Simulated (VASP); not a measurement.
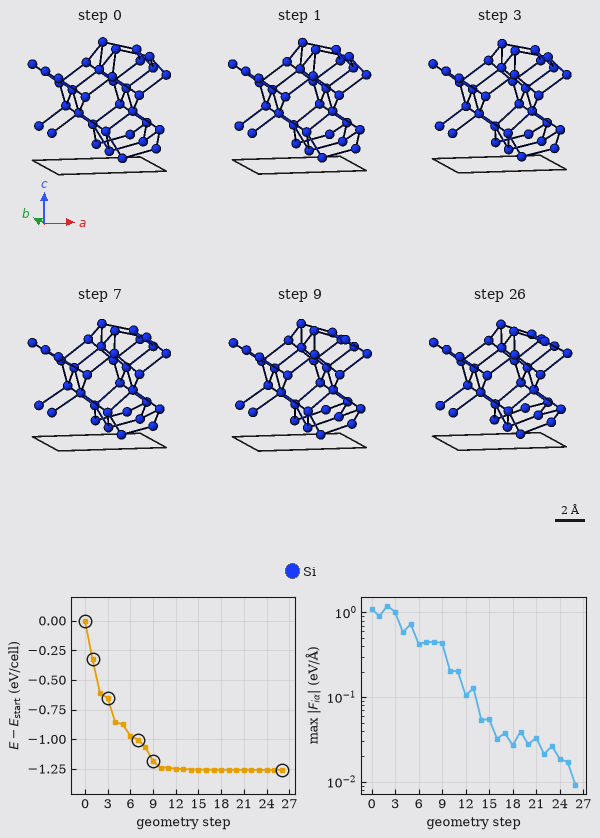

Frames of a relaxation of a slab of composition Si, marked on the history of the run. The picture is a ball-and-stick view of the 1 × 2 repeat of the cell, outlined in the plane, without the vacuum, seen slightly off an axis.

The run lets the atoms move in a fixed cell.

The calculation used VASP 6.6.1, Kohn-Sham DFT of a periodic cell, PBE, VASP PAW PBE potentials, recommended.

Input file:
```
SYSTEM = Si
ALGO = Normal
DIPOL = 0.5 0.5 0.500
EDIFF = 1E-7
EDIFFG = -0.01
ENCUT = 520
GGA = PE
IBRION = 2
IDIPOL = 3
ISIF = 2
ISMEAR = 0
KPAR = 4
LASPH = .TRUE.
LCHARG = .FALSE.
LDIPOL = .TRUE.
LREAL = .FALSE.
LWAVE = .FALSE.
NELM = 120
NSW = 90
PREC = Accurate
SIGMA = 0.03
```

Launched with:
```bash
cat potpaw_PBE.64/Si/POTCAR > POTCAR
mpirun -np 4 vasp_std > vasp.out
```

Describe the path.

The energy falls by 1.260 eV per cell of the calculation in 26 geometry steps. Largest force component: 1.1 eV/Å at the start, 0.0092 eV/Å at the end. The largest moves relative to the structure's centre, 0.53 Å, are those of Si atoms. The lattice vectors keep their values. Some distances before and after: Si–Si 3.337 → 2.936 Å, Si–Si 2.653 → 2.408 Å, Si–Si 2.500 → 2.344 Å, Si–Si 2.368 → 2.416 Å. Bond angles that change, for instance: Si–Si–Si 90.7° → 76.3°, Si–Si–Si 93.6° → 106.8°, Si–Si–Si 114.3° → 123.7°. From step 0 to 1: Si atoms move most (0.07 Å), energy −0.327 eV per cell of the calculation. From step 1 to 3: Si atoms move most (0.14 Å), energy −0.326 eV per cell of the calculation. From step 3 to 7: Si atoms move most (0.14 Å), energy −0.350 eV per cell of the calculation. From step 7 to 9: Si atoms move most (0.18 Å), energy −0.184 eV per cell of the calculation. From step 9 to 26: Si atoms move most (0.13 Å), energy −72.5 meV per cell of the calculation.

```
step  E − E(0), meV/atom  largest force component, eV/Å
   0                0.00                         1.1106
   1              -27.26                         0.8985
   2              -51.10                         1.2007
   3              -54.39                         1.0131
   4              -71.41                         0.5835
   5              -72.93                         0.7271
   6              -80.99                         0.4250
   7              -83.59                         0.4447
   8              -88.98                         0.4506
   9              -98.95                         0.4350
  10             -103.33                         0.2054
  11             -103.33                         0.2018
  12             -104.25                         0.1049
  13             -104.30                         0.1272
  14             -104.68                         0.0537
  15             -104.70                         0.0549
  16             -104.80                         0.0323
  17             -104.81                         0.0375
  18             -104.88                         0.0270
  19             -104.90                         0.0390
  20             -104.94                         0.0276
  21             -104.94                         0.0333
  22             -104.97                         0.0211
  23             -104.98                         0.0265
  24             -104.99                         0.0186
  25             -104.99                         0.0171
  26             -105.00                         0.0092
```

Timing: the PBE relaxation behind this (12 atoms in its input) took 45 min of wall time on 4 MPI ranks of Intel Xeon Platinum 8488C (Sapphire Rapids). The host was shared, so the time is rough.
